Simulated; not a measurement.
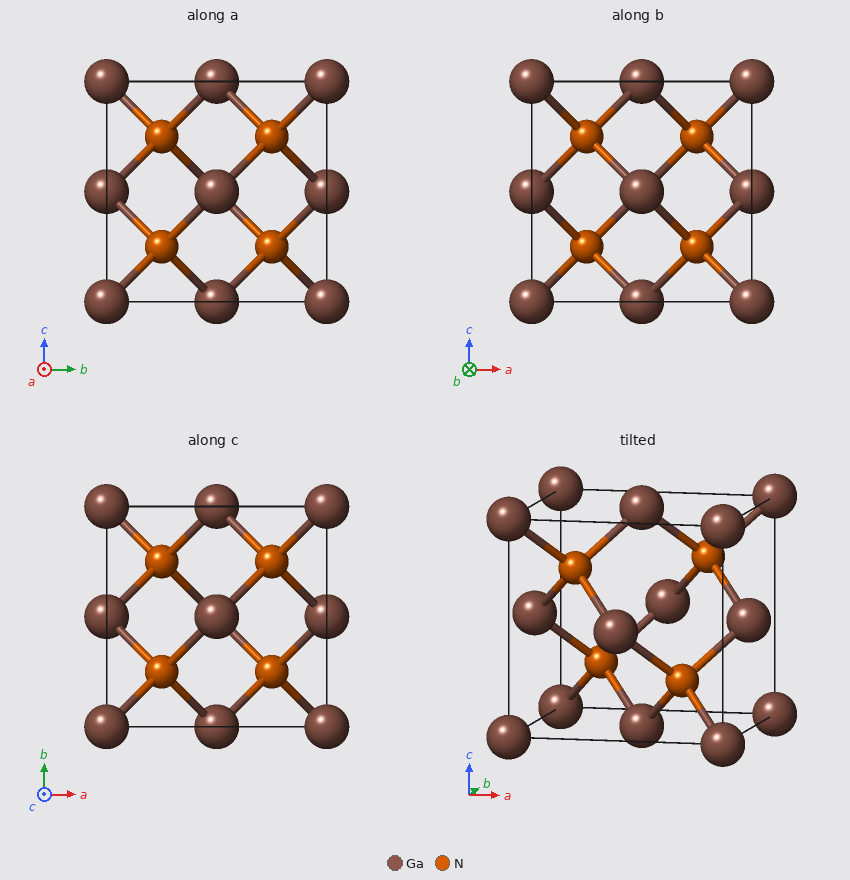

We look at a ball-and-stick model of the crystal along the a axis, along the b axis, along the c axis and slightly off an axis. The frame is the conventional unit cell; atoms at its boundary are shown with their periodic copies.

Lattice parameters: a = 4.4979 Å, b = 4.4979 Å, c = 4.4979 Å, α = 90.000°, β = 90.000°, γ = 90.000°.

Q: Give the structure in the form of a CIF with its space group and independent sites.

A:
```cif
data_structure
_symmetry_space_group_name_H-M 'F -4 3 m'
_symmetry_Int_Tables_number 216
_cell_length_a 4.4979
_cell_length_b 4.4979
_cell_length_c 4.4979
_cell_angle_alpha 90.000
_cell_angle_beta 90.000
_cell_angle_gamma 90.000
_cell_volume 91.00
loop_
_atom_site_label
_atom_site_type_symbol
_atom_site_symmetry_multiplicity
_atom_site_Wyckoff_symbol
_atom_site_fract_x
_atom_site_fract_y
_atom_site_fract_z
_atom_site_occupancy
Ga1 Ga 4 a 0.0000 0.0000 0.0000 1
N1 N 4 d 0.2500 0.2500 0.7500 1
```

Starting structure: a structure type filled with these elements by a generator (whether the compound takes this form wasn't checked). Earlier steps of the study may have refined or changed the cell and positions. It went into a calculation with the program.

The HSE06 single point behind this (2 atoms in its input) took 5.2 s (wall time) on 4 threads of Arm Neoverse N1, with a peak memory of 0.48 GiB. Command: `dft run input.yaml --threads 4 --pin off --max-ram 3686MiB --backend cpu --events-out ev --progress --plain --runs-dir out`. The host was shared, and the program was a development build.
